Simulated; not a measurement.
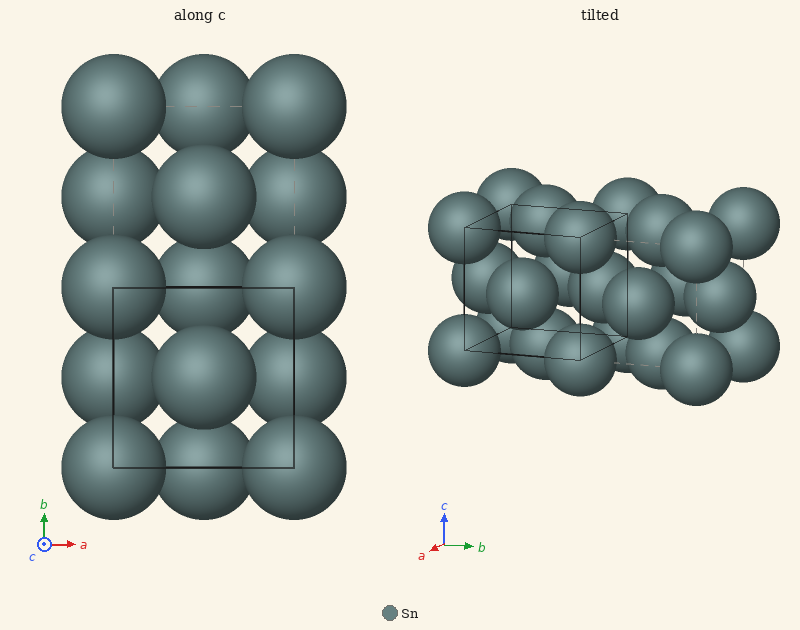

We look at a space-filling model of the crystal along the c axis and slightly off an axis. A 1×2×1 array of cells is drawn; the conventional unit cell has the solid edges.

Sn, space group Fm-3m (No. 225), a = 4.78 Å, b = 4.78 Å, c = 4.78 Å, α = 90.00°, β = 90.00°, γ = 90.00°.

Method used: DFT HSE06, scalar-relativistic, plane waves, PAW. It ran with a kinetic-energy cutoff of 600 eV, k-points about 0.28 Å⁻¹ apart, Gaussian smearing of 0.05 eV, no spin polarisation.

### What is the band gap, if any?

No gap: in this calculation bands cross the Fermi level.

### Give the pressure and its sign.

The computed pressure is 0.0 GPa, close to zero.

The structure comes from a structure type filled with this element by a generator (whether the element takes this form wasn't checked). Earlier steps of the study may have refined or changed the cell and positions. An electronic-structure calculation with the program was run on it.

Timing: the HSE06 single point behind this took 2.1 min on 4 threads (processor not recorded). The program was a development build.
